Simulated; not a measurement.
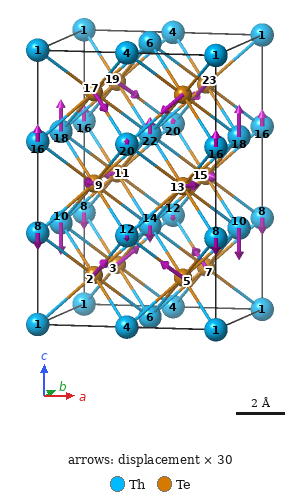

This is a relaxation of a defect cell of composition Th11Te12 (coarse preliminary run). The starting structure is drawn; purple arrows show the displacements, magnified 30 times.

The picture is a ball-and-stick view of the cell of the calculation, reduced to other axes, seen slightly off an axis. Lengths and directions refer to the drawn axes.

Case: one Th removed, atoms relaxed.

Theory: DFT PBE, scalar-relativistic, plane waves, PAW. Set-up: plane-wave cutoff 420 eV; k-point mesh 2 × 2 × 2; occupations gaussian; smearing width 0.05 eV; no spin polarisation; atoms relaxed in a fixed cell; force threshold 0.03 eV/Å; at most 30 steps.

Question: What did the optimiser do to the structure, and how much energy did it gain?

Answer: After 2 accepted moves (3 points after the start) the energy has fallen by 85.8 meV per cell of the calculation. The largest force component goes from 0.38 to 0.0087 eV/Å. The line search rejected the trial step at point 1 of the run, counted from 0. The largest moves, 0.045 Å, are those of Te and Th atoms. By element the largest moves are Th 0.045 Å, Te 0.045 Å. The lattice vectors keep their values. Near-neighbour distances that change, for instance: Te–Th 3.332 → 3.282 Å, Te–Th 3.332 → 3.304 Å, Te–Th 3.332 → 3.359 Å, Te–Th 3.332 → 3.336 Å.

Limits of the set-up: the k-point mesh is coarse for a cell with partly filled bands; the periodic images lie only 7.7 Å apart, so the values are limited by the cell's size.

Cost: the PBE relaxation behind this (23 atoms in its input) needed 33 s (wall time) on 8 threads of Arm Neoverse V2. Command: `dft run input.yaml --threads 8 --pin off --max-ram 12288MiB --backend cpu --events-out ev --progress --plain --runs-dir out`. The host was shared with other jobs. The program was a development build.
